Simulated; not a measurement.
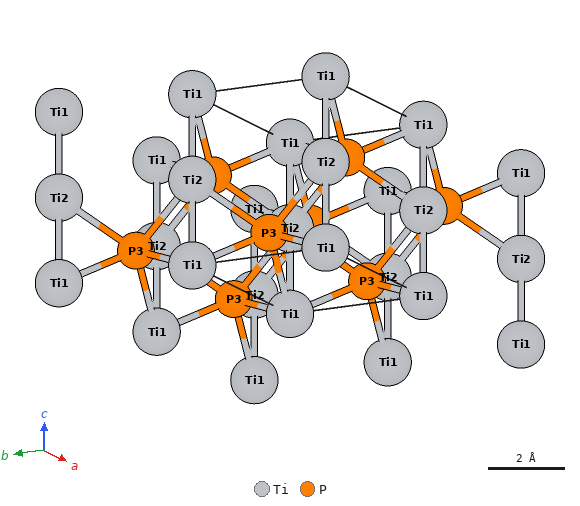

Starting structure of solid TiP (built on the nickel arsenide_194 type) (coarse preliminary run). Style: ball-and-stick. Shown: the cell of the calculation, repeated 2 × 2 × 1 with one cell outlined, from a free direction.

Case: nickel arsenide type (P6_3/mmc, No. 194).

These are results of DFT PBE, scalar-relativistic, plane waves, PAW, not measurements.

Input file:
```yaml
crystal:
  lattice:
    - [3.6372103984, 0.0, 0.0]
    - [-1.8186051992, 3.1499166039, 0.0]
    - [0.0, 0.0, 5.1960152907]
  atoms:
    - { symbol: Ti, position: [0.0, 0.0, 0.0] }
    - { symbol: Ti, position: [0.0, 0.0, 0.5] }
    - { symbol: P, position: [0.3333333333, 0.6666666667, 0.25] }
    - { symbol: P, position: [0.6666666667, 0.3333333333, 0.75] }
basis:
  ecutwfc: 420
kpoints:
  mp_grid: { grid: [6, 6, 4] }
hamiltonian:
  xc: pbe
scf:
  occupations: { method: gaussian, width: 0.1 }
  lower_state_search: "off"
output:
  forces: true
  stress: true
  eigenvalues: true
relax:
  adjacent_minimum: "off"
  f_tol: 0.04
  max_steps: 70
  cell: { stress_tol: 0.4 }
```

Run as
```bash
dft run input.yaml --threads 1 --pin off --max-ram 2560MiB --backend cpu --events-out ev --progress --plain --runs-dir out
```

### Predict the outcome.

The atoms keep their places relative to the cell (all moves are under 0.005 Å). The drawn cell changes as follows: a = b 3.637 → 3.507 Å (−3.6 %), c 5.196 → 5.969 Å (+14.9 %); the volume changes by +6.8 %. Among the contacts that change: Ti1–Ti2 2.598 → 2.984 Å, Ti1–P3 2.469 → 2.515 Å. Bond angles that change, for instance: Ti1–P3–Ti2 63.5° → 72.8°, Ti1–P3–Ti1 94.9° → 88.4°, Ti1–P3–Ti2 129.7° → 132.5°. The space group stays P6_3/mmc (No. 194). After 5 accepted moves (7 points after the start) the energy has fallen by 201 meV per atom. All forces vanish by symmetry, so only the cell relaxes. The pressure goes from 15.21 to −0.08 GPa. The SCF was repeated twice at an unchanged geometry on a basis and grid sized afresh for the cell, which shifted the energy by 3.3 meV per atom at most. The run took 4.8 s on 1 thread of AMD EPYC 9B45 (Zen 5), with other jobs on the host, peak memory 0.41 GiB.

History of the run:

```tsv
step	E − E(0), meV/atom	pressure, GPa	volume, Å³/atom	note
0	0.00	15.21	14.883	
1	-119.92	5.49	15.607	
2	-179.37	1.07	15.905	
3	-196.79	-0.14	15.890	
4	-197.05	0.06	15.848	
5	-200.30	0.43	15.848	same geometry, new basis
6	-200.57	-0.08	15.893	
7	-200.57	-0.08	15.893	same geometry, new basis
```

The structure at the end:

```xyz
4
Lattice="3.5069 0.0000 0.0000 -1.7534 3.0370 0.0000 0.0000 0.0000 5.9687" Properties=species:S:1:pos:R:3 pbc="T T T"
Ti    1.7534    3.0370    5.9687
Ti    1.7534    3.0370    2.9844
P     0.0000    2.0247    1.4922
P     1.7534    1.0123    4.4766
```

The end point in the same view:

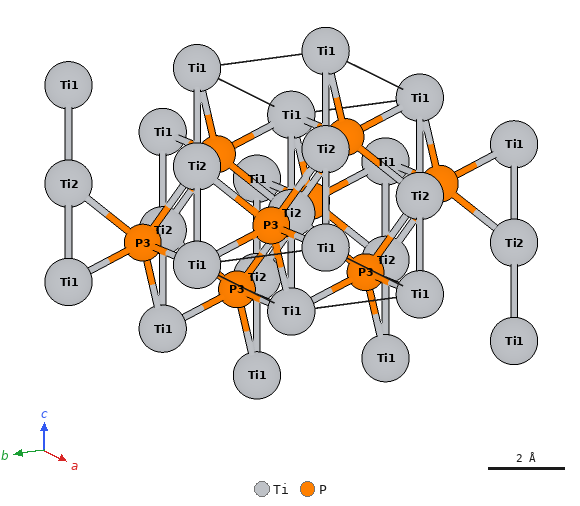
